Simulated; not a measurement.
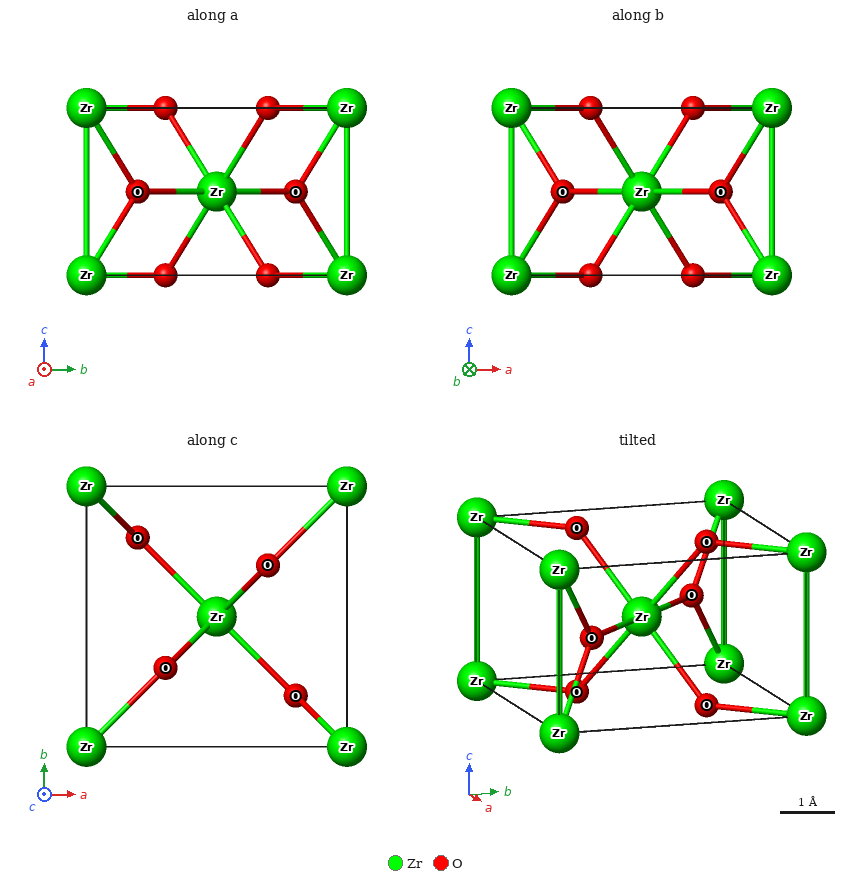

Crystal structure, ball-and-stick style, seen along the a axis, along the b axis, along the c axis and slightly off an axis. The parallelepiped is the conventional unit cell.

Lattice parameters: a = 4.8678 Å, b = 4.8678 Å, c = 3.1269 Å, α = 90.000°, β = 90.000°, γ = 90.000°.

> Reconstruct the structure as a CIF with its space group and independent sites, with free fractional coordinates to two decimals.

```cif
data_structure
_symmetry_space_group_name_H-M 'P 42/m n m'
_symmetry_Int_Tables_number 136
_cell_length_a 4.8678
_cell_length_b 4.8678
_cell_length_c 3.1269
_cell_angle_alpha 90.000
_cell_angle_beta 90.000
_cell_angle_gamma 90.000
_cell_volume 74.09
loop_
_atom_site_label
_atom_site_type_symbol
_atom_site_symmetry_multiplicity
_atom_site_Wyckoff_symbol
_atom_site_fract_x
_atom_site_fract_y
_atom_site_fract_z
_atom_site_occupancy
Zr1 Zr 2 a 0.00 0.00 0.00 1
O1 O 4 f 0.30 0.30 0.00 1
```

The initial geometry was a structure type filled with these elements by a generator (whether the compound takes this form wasn't checked). The cell was then strained or its atoms displaced on purpose. It was the input of a calculation with the program.

At this level of theory the run's own cell isn't at rest (compressed, at 11 GPa), so its distances can differ from those at equilibrium, the more so the softer the solid.

Time and hardware: the r2SCAN single point behind this (6 atoms in its input) needed 5.4 s on 2 threads of AMD EPYC 7R13 (Zen 3), with a peak memory of 0.56 GiB. Command: `dft run input.yaml --threads 2 --pin off --max-ram 29491MiB --backend cpu --events-out ev --progress --plain --runs-dir out`. The host was shared, and the program was a development build.
